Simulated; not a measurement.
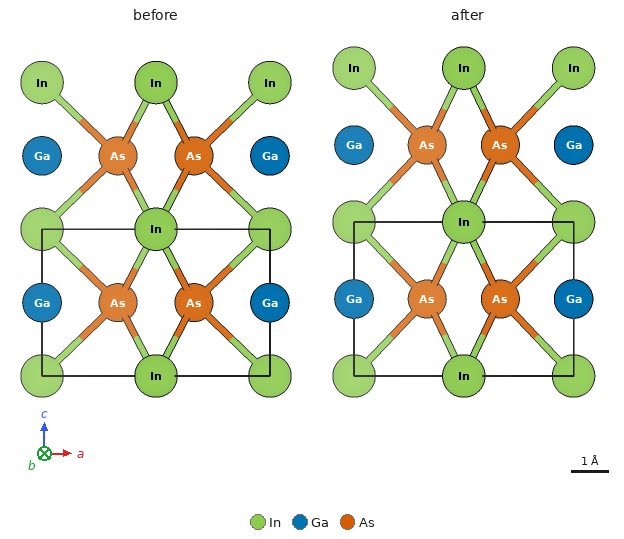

The structure of solid In₃GaAs₂ (a generated structure, set up in P6/mmm) before (left) and after (right) a relaxation, at one scale.

The picture is a ball-and-stick view of the cell of the calculation, repeated 1 × 1 × 2 with one cell outlined, seen along the b axis.

Level of theory: DFT PBE, scalar-relativistic, plane waves, PAW. Set-up: plane-wave cutoff 420 eV; k-point mesh 6 × 6 × 10; occupations gaussian; smearing width 0.1 eV; no spin polarisation; cell and atoms relaxed; force threshold 0.01 eV/Å; at most 80 steps.

Q: Summarise the run.

A: No atom moves by more than 0.005 Å relative to the cell. The drawn cell changes as follows: a = b 7.132 → 6.870 Å (−3.7 %), c 3.977 → 4.172 Å (+4.9 %); the volume changes by −2.7 %. Near-neighbour distances that change, for instance: As–In 2.862 → 2.878 Å. Among the angles between lasting bonds that change: In–As–In 88.0° → 92.9°, As–In–As 88.0° → 92.9°, As–In–As 92.0° → 87.1°. The space group stays P6/mmm (No. 191). After 4 accepted moves (5 points after the start) the energy has fallen by 66.2 meV per cell of the calculation. All forces vanish by symmetry, so only the cell relaxes. The pressure goes from −0.24 to −0.04 GPa. The SCF was repeated once at an unchanged geometry on a basis and grid sized afresh for the cell, which shifted the energy by 0.8 meV per cell of the calculation at most.

Time and hardware: the PBE cell relaxation behind this (6 atoms in its input) took 4.5 min (wall time) on one thread of AMD EPYC (Zen 3), with a peak memory of 0.65 GiB. Command: `dft run input.yaml --threads 1 --pin off --max-ram 2560MiB --backend cpu --events-out ev --progress --plain --runs-dir out`. The host was shared, so the time is rough. The program was a development build.
